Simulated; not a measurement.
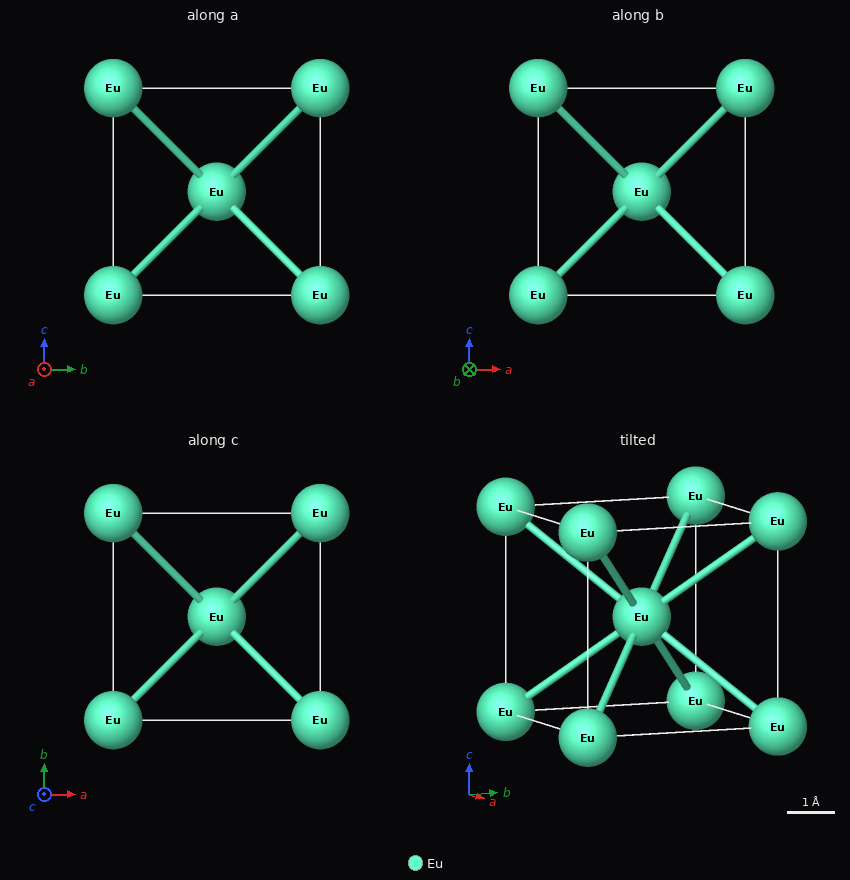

We look at a ball-and-stick model of the crystal along the a axis, along the b axis, along the c axis and slightly off an axis. The edges of the conventional unit cell are marked.

Lattice parameters: a = 4.4254 Å, b = 4.4254 Å, c = 4.4254 Å, α = 90.000°, β = 90.000°, γ = 90.000°.

Question: Reconstruct the structure as a CIF with its space group and independent sites.

Answer:
```cif
data_structure
_symmetry_space_group_name_H-M 'I m -3 m'
_symmetry_Int_Tables_number 229
_cell_length_a 4.4254
_cell_length_b 4.4254
_cell_length_c 4.4254
_cell_angle_alpha 90.000
_cell_angle_beta 90.000
_cell_angle_gamma 90.000
_cell_volume 86.67
loop_
_atom_site_label
_atom_site_type_symbol
_atom_site_symmetry_multiplicity
_atom_site_Wyckoff_symbol
_atom_site_fract_x
_atom_site_fract_y
_atom_site_fract_z
_atom_site_occupancy
Eu1 Eu 2 a 0.0000 0.0000 0.0000 1
```

Its origin is the standard structure of this element. The cell was then set to another volume. The program was used for an electronic-structure calculation on it.

Timing: the PBEsol single point behind this needed 4 s of wall time on 4 threads (processor not recorded). The program was a development build.
